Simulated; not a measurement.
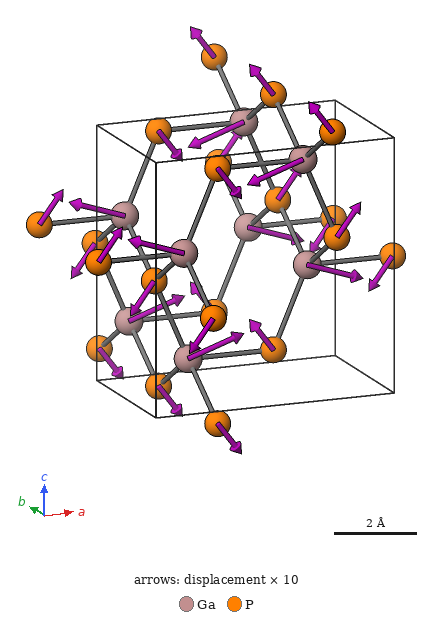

This is a relaxation of a crystal of GaP (a generated structure, set up in Pnma) (coarse preliminary run). The starting structure is drawn; purple arrows show the displacements (the part carried along by the change of the cell is left out), 10 times their true length.

Style: ball-and-stick. Shown: the cell of the calculation, repeated 1 × 2 × 1 with one cell outlined, slightly off an axis.

Computed with DFT PBE, scalar-relativistic, plane waves, PAW. Settings: plane-wave cutoff 420 eV; k-point mesh 4 × 4 × 4; occupations gaussian; smearing width 0.1 eV; no spin polarisation; cell and atoms relaxed; force threshold 0.04 eV/Å; at most 70 steps.

**Which element moves most?**

Gallium: up to 0.16 Å, against 0.11 Å for phosphorus.

**Describe the change and its energy.**

After 6 accepted moves (8 points after the start) the energy has fallen by 1.665 eV per cell of the calculation. The largest force component goes from 1.5 to 0.023 eV/Å. The pressure goes from 16.53 to 0.03 GPa. At 2 points the geometry stayed and the basis and grid were re-selected for the new cell (energy shift of 41.4 meV per cell of the calculation at most each time). The largest moves relative to the cell, 0.16 Å, are those of Ga atoms. Largest moves by element: Ga 0.16 Å, P 0.11 Å. The drawn cell changes as follows: a 6.331 → 7.412 Å (+17.1 %), b 3.868 → 3.976 Å (+2.8 %), c 6.501 → 6.627 Å (+1.9 %); the volume changes by +22.7 %. Near-neighbour distances that change, for instance: Ga–P 2.266 → 2.438 Å, Ga–P 2.263 → 2.396 Å, Ga–P 2.261 → 2.350 Å. Among the angles between lasting bonds that change: Ga–P–Ga 113.5° → 123.5°, P–Ga–P 113.5° → 121.8°, P–Ga–P 117.4° → 112.1°. The space group stays Pnma (No. 62). Cost: 2.2 min on 1 thread of Arm Neoverse V2 (shared host), peak memory 0.49 GiB.
